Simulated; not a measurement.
**Two runs on TiCl$_{2}$**

System: TiCl$_{2}$ (R-3m, 3 atoms in the cell).
Method of the first run: DFT PBE+U+J, scalar-relativistic, plane waves, PAW, U = 3 eV, J = 0.9 eV on Ti atom 1 d, spin-polarised.

The structure was built on a prototype by a generator; it need not be a known phase. Text and figures count atoms from 1; the logs count them from 0 in places.

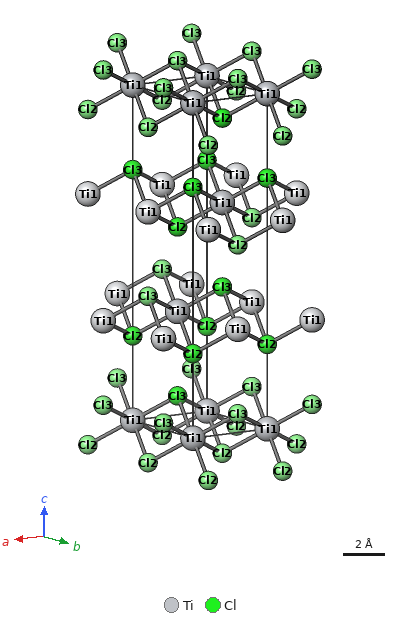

Fig. 1: The structure as given in the input (ball-and-stick view of the cell 3 times as large as that of the calculation, set on its symmetry axes, seen at an oblique angle; neighbours outside the cell are drawn fainter; atoms are numbered from 1 in the order of the input). An atom can appear more than once, as a periodic image. Near neighbours in the periodic cell (some may lie outside the picture): Ti has 6 Cl at 2.69 Å; Cl has 3 Ti at 2.69 Å.

## The input, the first run
```yaml
crystal:
  lattice:
    - [1.96147756, 1.1324596, 5.93028539]
    - [-1.96147756, 1.1324596, 5.93028539]
    - [0.0, -2.26491919, 5.93028539]
  atoms:
    - { symbol: Ti, position: [0.0, 0.0, 0.0], spin: 2.0 }
    - { symbol: Cl, position: [0.252, 0.252, 0.252] }
    - { symbol: Cl, position: [0.748, 0.748, 0.748] }
basis:
  ecutwfc: 420
  ecutrho_ratio: 4
kpoints:
  mp_grid: { grid: [6, 6, 6] }
hamiltonian:
  xc: pbe
  hubbard:
    sites:
      - { site: 0, l: d, u: 3.0, j: 0.9, starting_ns: [{ spin: up, occupation_matrix: s0up }, { spin: down, occupation_matrix: s0down }] }
    occupation_matrices:
      s0up:
        matrix:
          - [0.02, 0.0, 0.0, 0.0, 0.0]
          - [0.0, 0.02, 0.0, 0.0, 0.0]
          - [0.0, 0.0, 0.97, 0.0, 0.0]
          - [0.0, 0.0, 0.0, 0.02, 0.0]
          - [0.0, 0.0, 0.0, 0.0, 0.97]
      s0down:
        matrix:
          - [0.02, 0.0, 0.0, 0.0, 0.0]
          - [0.0, 0.02, 0.0, 0.0, 0.0]
          - [0.0, 0.0, 0.02, 0.0, 0.0]
          - [0.0, 0.0, 0.0, 0.02, 0.0]
          - [0.0, 0.0, 0.0, 0.0, 0.02]
    ns_hold: { iters: 12 }
scf:
  occupations: { method: gaussian, width: 0.05 }
  lower_state_search: "off"
  max_iter: 150
output:
  forces: true
  stress: true
  eigenvalues: true
  populations: true
  hubbard: { sites: [{ site: 0, l: d }] }
magnetization:
  spin_polarized: true
```

Launched with:
```bash
dft run input.yaml --threads 2 --pin off --max-ram 3072MiB --backend cpu --events-out ev --progress --plain --runs-dir out
```

Hardware: 2 threads of Intel Xeon (Granite Rapids), 12 GiB of memory available, shared host.

## Output, shortened to warnings, some set-up lines, iterations and results (the first run)
```
Warning: crystal.symmetry: narrowed to the stabiliser of the occupation matrices — unitary ops 12 → 4; lowered by the specified shell (site 0, l: d); largest admitted image defect 8.9e-16, smallest excluded 7.1e-1 — at a splitting's scale: the group the occupation matrices' own texture admits
WARN: hamiltonian.hubbard: on 1 of 2 specified blocks the occupation matrix of this SCF's result fails the test of the specified filling. At site 0 ↑ (sites count from 0 in the list of atoms of the cell that this SCF solves) the least filled combination of the orbitals specified full has occupation 0.470, and the fullest combination of the orbitals specified empty has occupation 0.633; the …
Basis set: ecut = 420 eV, 1555 PW (Γ), FFT grids on a1−a3, a2−a3, a3, exchange–correlation on 54×54×90 points (8 copies of the dense FFT grid, shifted against one another)
Symmetry: 4 space group operations
k-points: 68 of 216
Initial density: superposition of atomic densities (chi_scale 0.1, normalization cell, long waves kept (reshape's long-wave potential 0.11 eV rms))
[...]
SCF iter   1: F=—  HF=-4664.561536 eV  |F-HF|=—  |Δ(HF+E_count)|=         —  Δρ=8.58e-2 (↑8.58e-2 ↓5.64e-2)  dr2=2.95e1  dr2_m=3.42e-1  M=2.043 μB ∫|m|=2.813 μB  β_m=1.00  …
SCF iter   2: F=—  HF=-4661.580748 eV  |F-HF|=—  |Δ(HF+E_count)|=    2.98e0  Δρ=3.01e-2 (↑3.01e-2 ↓2.18e-2)  dr2=2.35e0  dr2_m=1.73e-1  M=2.000 μB ∫|m|=2.134 μB  β_m=0.30  …
SCF iter   3: F=—  HF=-4661.168414 eV  |F-HF|=—  |Δ(HF+E_count)|=   4.12e-1  Δρ=2.08e-2 (↑2.08e-2 ↓1.32e-2)  dr2=3.73e-1  dr2_m=1.15e-1  M=2.000 μB ∫|m|=2.076 μB  β_m=0.30  …
SCF iter   4: F=—  HF=-4661.163037 eV  |F-HF|=—  |Δ(HF+E_count)|=   5.38e-3  Δρ=1.35e-2 (↑1.35e-2 ↓8.40e-3)  dr2=4.24e-2  dr2_m=6.91e-2  M=2.000 μB ∫|m|=2.056 μB  β_m=0.30  …
SCF iter   5: F=—  HF=-4661.205762 eV  |F-HF|=—  |Δ(HF+E_count)|=   4.27e-2  Δρ=7.96e-3 (↑7.96e-3 ↓6.53e-3)  dr2=2.61e-3  dr2_m=3.73e-2  M=2.000 μB ∫|m|=2.047 μB  β_m=0.30  …
[... 39 lines ...]
SCF iter  45: F=—  HF=-4662.192832 eV  |F-HF|=—  |Δ(HF+E_count)|=   5.74e-5  Δρ=4.94e-5 (↑4.94e-5 ↓8.18e-6)  dr2=1.17e-6  dr2_m=4.45e-7  M=2.000 μB ∫|m|=2.026 μB  β_m=0.84  …
SCF iter  46: F=—  HF=-4662.192846 eV  |F-HF|=—  |Δ(HF+E_count)|=   1.46e-5  Δρ=2.31e-5 (↑2.31e-5 ↓2.73e-6)  dr2=1.75e-7  dr2_m=9.54e-8  M=2.000 μB ∫|m|=2.026 μB  β_m=0.76  …
SCF iter  47: F=—  HF=-4662.192848 eV  |F-HF|=—  |Δ(HF+E_count)|=   1.27e-6  Δρ=1.09e-5 (↑1.09e-5 ↓1.91e-6)  dr2=4.45e-8  dr2_m=2.20e-8  M=2.000 μB ∫|m|=2.026 μB  β_m=0.85  …
SCF iter  48: F=-4662.192848 eV  HF=-4662.192848 eV  |F-HF|=6.95e-10  |Δ(HF+E_count)|=   7.22e-7  Δρ=1.50e-6 (↑1.50e-6 ↓5.78e-7)  dr2=2.21e-9  dr2_m=4.08e-10  M=2.000 μB …
SCF 1 converged in 48 iterations: F = -4662.192848 eV  dr2 = 2.21e-9
SCF converged after 48 iterations
Magnetization: 2.0000 μB (14.0000 up, 12.0000 down)
Absolute magnetization: 2.0227 μB (∫|ρ↑−ρ↓|, with the PAW one-centre terms)
Spin contamination: 0.0025 ħ² per cell (⟨S²⟩ above its minimum at these occupations)
Per-site moments (μB) at R_I (Å): [(1.6207547758263317, 1.1086690879249121), (0.011603203458958768, 1.1086690879249121), (0.011603203458958702, 1.1086690879249126)]
Free energy (F): -4662.192848 eV
Harris-Foulkes:  -4662.192848 eV  (|F-HF|=6.95e-10)
Internal energy: -4662.192848 eV  (E = F + TS)
E sigma→0 (E₀):  -4662.192848 eV
Fermi energy:    5.509587 eV
--- Per-component energies (eV) ---
  E_band       = -298.695393
  E_kinetic    = 590.417089
  E_local      = -1945.134304  (includes V_loc(G=0)·N_el)
  E_nonlocal   = 70.541240
  E_hartree    = 759.128451
  E_xc         = -309.521040
  E_vxc        = -362.886318  (∫ρ·V_xc dr)
  E_hubbard    = 0.155519  (on-site DFT+U / exact-exchange correction)
  E_vhub       = -2.366827  (the Hubbard potential's part of the band-sum identity)
  E_paw        = -2368.514192  (= ΣΔE_a)
  E_vpaw       = -167.523369  (= ΣTr[D̂ρ^β])
  E_aug_tail   = 0.000311  (compensation charges beyond the density's cutoff)
  E_ewald      = -1459.265922
  E_smearing   = -0.000000  (= −TS)
  E_closure    = 0.000000  (closes the sum)
  Σ components = -4662.192848   (vs F -4662.192848, Δ=0.00e0)
--- DFT+U+J on-site energies (Liechtenstein; fll double counting; per corrected site; eV) ---
  site 0 (l=d): U=3.0000  J=0.9000  Tr N=2.5504  E_int=4.926700  E_dc=4.771182  E_U=0.155519
--- Specified on-site occupations, and those of the state reported ---
  electrons in the specified blocks: 2.1000 specified, 2.5504 found
  site 0 (l=d) ↑: largest change of an orbital's occupation 0.7605; electrons 2.0000 specified, 2.2437 found; spectral distance 0.1350
  site 0 (l=d) ↓: largest change of an orbital's occupation 0.0939; electrons 0.1000 specified, 0.3067 found; spectral distance 0.1334
--- Forces (eV/Å), atoms counted from 1 ---
  atom   1  Ti    -0.00000000     0.00000000     0.00000000
  atom   2  Cl    -0.00000000    -0.00005196     0.72827538
  atom   3  Cl     0.00000000     0.00005196    -0.72827538
  max |Σ_I F_I| component: 1.11e-16 eV/Å
--- Stress (GPa, compression-positive) ---
       -3.146842      -0.000000      -0.000000
       -0.000000      -3.146607       0.000131
       -0.000000       0.000090      -3.082576
  P = ⅓ Tr σ = -3.1253 GPa (-31.253 kbar)
Occupation matrices written to [file]
--- Löwdin populations: 3 sites ---
  site symbol       q [e]    m [muB]
     0     Ti     10.9893     1.9654
     1     Cl      7.4543     0.0070
     2     Cl      7.4543     0.0070
  spilling = 0.003926 (of n_electrons = 26.000000)
[...]
```

For the second run the input was changed thus:
```diff
-    - { symbol: Ti, position: [0.0, 0.0, 0.0], spin: 2.0 }
+    - { symbol: Ti, position: [0.0, 0.0, 0.0], spin: 0.3 }
-          - [0.02, 0.0, 0.0, 0.0, 0.0]
+          - [0.495, 0.0, 0.475, 0.0, 0.0]
-          - [0.0, 0.0, 0.97, 0.0, 0.0]
+          - [0.475, 0.0, 0.495, 0.0, 0.0]
-          - [0.0, 0.0, 0.0, 0.0, 0.97]
+          - [0.0, 0.0, 0.0, 0.0, 0.02]
-          - [0.0, 0.0, 0.02, 0.0, 0.0]
+          - [0.0, 0.0, 0.495, 0.0, -0.475]
-          - [0.0, 0.0, 0.0, 0.0, 0.02]
+          - [0.0, 0.0, -0.475, 0.0, 0.495]
```

How does the second run compare with the first run?

With the same functional and potentials, the second run lies 108.3 meV per atom higher. The gap on the mesh goes from 2.45 to 2.19 eV. The net moment of the cell goes from 2.00 to 0.00 μB. The pressure goes from −3.13 to −3.52 GPa. The irreducible k-points go from 68 to 112. On the same kind of shared host the second run took about 6.7 times as long.

## Output, shortened to warnings, some set-up lines, iterations and results (the second run)
```
Warning: crystal.symmetry: narrowed to the stabiliser of the occupation matrices — unitary ops 12 → 2; lowered by the specified shell (site 0, l: d); largest admitted image defect 2.2e-16, smallest excluded 7.1e-1 — at a splitting's scale: the group the occupation matrices' own texture admits
WARN: the net moment that the starting moments add up to was not kept: the SCF closed with a net magnetisation of 0.0e0 μB in size, at most 0.1 of the 0.3 μB that the starting moments add up to as vectors. Its absolute magnetisation is 1.1e0 μB, where they sum to 0.3 μB in size (1 site): that figure counts also what cancels out within the cell. The system's net moment may be that small; this SCF …
WARN: hamiltonian.hubbard: on 2 of 2 specified blocks the occupation matrix of this SCF's result fails the test of the specified filling. At site 0 ↑ (sites count from 0 in the list of atoms of the cell that this SCF solves) the least filled combination of the orbitals specified full has occupation 0.176, and the fullest combination of the orbitals specified empty has occupation 0.870; the …
Basis set: ecut = 420 eV, 1555 PW (Γ), FFT grids on a1−a3, a2−a3, a3, exchange–correlation on 54×54×90 points (8 copies of the dense FFT grid, shifted against one another)
Symmetry: 2 space group operations
k-points: 112 of 216
Initial density: superposition of atomic densities (chi_scale 0.1, normalization cell, long waves kept (reshape's long-wave potential 0.11 eV rms))
[...]
SCF iter   1: F=—  HF=-4664.110336 eV  |F-HF|=—  |Δ(HF+E_count)|=         —  Δρ=7.38e-2 (↑7.08e-2 ↓7.38e-2)  dr2=2.84e1  dr2_m=4.91e-1  M=0.203 μB ∫|m|=0.932 μB  β_m=0.30  …
SCF iter   2: F=—  HF=-4661.228058 eV  |F-HF|=—  |Δ(HF+E_count)|=    2.88e0  Δρ=3.21e-2 (↑2.81e-2 ↓3.21e-2)  dr2=2.26e0  dr2_m=3.51e-1  M=0.000 μB ∫|m|=1.002 μB  β_m=0.30  …
SCF iter   3: F=—  HF=-4660.942207 eV  |F-HF|=—  |Δ(HF+E_count)|=   2.86e-1  Δρ=2.01e-2 (↑1.92e-2 ↓2.01e-2)  dr2=3.53e-1  dr2_m=1.82e-1  M=0.000 μB ∫|m|=1.025 μB  β_m=0.30  …
SCF iter   4: F=—  HF=-4660.979549 eV  |F-HF|=—  |Δ(HF+E_count)|=   3.73e-2  Δρ=1.27e-2 (↑1.27e-2 ↓1.23e-2)  dr2=3.81e-2  dr2_m=9.34e-2  M=0.000 μB ∫|m|=1.044 μB  β_m=0.30  …
SCF iter   5: F=—  HF=-4661.038387 eV  |F-HF|=—  |Δ(HF+E_count)|=   5.88e-2  Δρ=8.34e-3 (↑8.34e-3 ↓8.26e-3)  dr2=2.31e-3  dr2_m=4.85e-2  M=0.000 μB ∫|m|=1.056 μB  β_m=0.30  …
[... 67 lines ...]
SCF iter  73: F=—  HF=-4661.868049 eV  |F-HF|=—  |Δ(HF+E_count)|=   3.05e-7  Δρ=2.67e-6 (↑2.67e-6 ↓2.17e-6)  dr2=4.30e-9  dr2_m=2.90e-9  M=0.000 μB ∫|m|=1.083 μB  …
SCF iter  74: F=—  HF=-4661.868051 eV  |F-HF|=—  |Δ(HF+E_count)|=   2.00e-6  Δρ=7.88e-6 (↑7.84e-6 ↓7.88e-6)  dr2=1.31e-7  dr2_m=4.11e-9  M=0.000 μB ∫|m|=1.081 μB  …
SCF iter  75: F=-4661.868051 eV  HF=-4661.868051 eV  |F-HF|=8.34e-9  |Δ(HF+E_count)|=   2.34e-8  Δρ=2.18e-6 (↑2.18e-6 ↓2.13e-6)  dr2=9.19e-9  dr2_m=6.20e-10  M=0.000 μB …
SCF iter  76: F=-4661.868051 eV  HF=-4661.868051 eV  |F-HF|=8.34e-9  |Δ(HF+E_count)|=  9.09e-13  Δρ=2.18e-6 (↑2.18e-6 ↓2.13e-6)  dr2=9.19e-9  dr2_m=6.20e-10  M=0.000 μB …
SCF 1 converged in 76 iterations: F = -4661.868051 eV  dr2 = 9.19e-9
SCF converged after 76 iterations
Stability not told: the SCF's own minimisation came to no verdict on its close; the lowest value that the minimisation read is 3.6e-2 (residual 9.3e-4): no lower mode is shown, and none is ruled out
Magnetization: 0.0000 μB (13.0000 up, 13.0000 down)
Absolute magnetization: 1.2964 μB (∫|ρ↑−ρ↓|, with the PAW one-centre terms)
Spin contamination: 0.9956 ħ² per cell (⟨S²⟩ above its minimum at these occupations)
Per-site moments (μB) at R_I (Å): [(-9.346118620162423e-5, 1.1086690879249121), (1.1918956332896037e-5, 1.1086690879249121), (1.1918956332884953e-5, 1.1086690879249126)]
Free energy (F): -4661.868051 eV
Harris-Foulkes:  -4661.868051 eV  (|F-HF|=8.34e-9)
Internal energy: -4661.868051 eV  (E = F + TS)
E sigma→0 (E₀):  -4661.868051 eV
Fermi energy:    5.544627 eV
--- Per-component energies (eV) ---
  E_band       = -299.328979
  E_kinetic    = 590.060195
  E_local      = -1943.537092  (includes V_loc(G=0)·N_el)
  E_nonlocal   = 70.147127
  E_hartree    = 757.964377
  E_xc         = -309.243010
  E_vxc        = -362.509586  (∫ρ·V_xc dr)
  E_hubbard    = 0.086920  (on-site DFT+U / exact-exchange correction)
  E_vhub       = -2.513886  (the Hubbard potential's part of the band-sum identity)
  E_paw        = -2368.080957  (= ΣΔE_a)
  E_vpaw       = -166.909487  (= ΣTr[D̂ρ^β])
  E_aug_tail   = 0.000310  (compensation charges beyond the density's cutoff)
  E_ewald      = -1459.265922
  E_smearing   = -0.000000  (= −TS)
  E_closure    = 0.000000  (closes the sum)
  Σ components = -4661.868051   (vs F -4661.868051, Δ=0.00e0)
--- DFT+U+J on-site energies (Liechtenstein; fll double counting; per corrected site; eV) ---
  site 0 (l=d): U=3.0000  J=0.9000  Tr N=2.5597  E_int=5.753314  E_dc=5.666394  E_U=0.086920
--- Specified on-site occupations, and those of the state reported ---
  electrons in the specified blocks: 2.1000 specified, 2.5597 found
  site 0 (l=d) ↑: largest change of an orbital's occupation 0.9051; electrons 1.0500 specified, 1.2799 found; spectral distance 0.1377
  site 0 (l=d) ↓: largest change of an orbital's occupation 0.6915; electrons 1.0500 specified, 1.2799 found; spectral distance 0.1377
--- Forces (eV/Å), atoms counted from 1 ---
  atom   1  Ti     0.00000000     0.00000000     0.00000000
  atom   2  Cl    -0.00093847    -0.01568406     0.72313968
  atom   3  Cl     0.00093847     0.01568406    -0.72313968
  max |Σ_I F_I| component: 0.00e0 eV/Å
--- Stress (GPa, compression-positive) ---
       -3.928813      -0.009417       0.005757
       -0.009411      -3.568485       0.096875
        0.005754       0.096904      -3.054007
  P = ⅓ Tr σ = -3.5171 GPa (-35.171 kbar)
Occupation matrices written to [file]
--- Löwdin populations: 3 sites ---
[...]
```

## The two runs side by side

| quantity | the first run | the second run |
| --- | --- | --- |
| outcome | converged | converged |
| free energy per atom (eV) | −1554.0643 | −1553.9560 |
| gap on the mesh (eV) | 2.45 | 2.19 |
| net moment of the cell (μB) | 2.00 | 0.00 |
| absolute moment of the cell (μB) | 2.02 | 1.30 |
| pressure (GPa) | −3.13 | −3.52 |
| largest force (eV/Å) | 0.728 | 0.723 |
| irreducible k-points | 68 | 112 |
| plane waves at Γ | 1555 | 1555 |
| wall time (shared host) | 15 s | 97 s |

For both runs: Warnings: the typed occupations were not kept; the occupation matrices lower the symmetry.
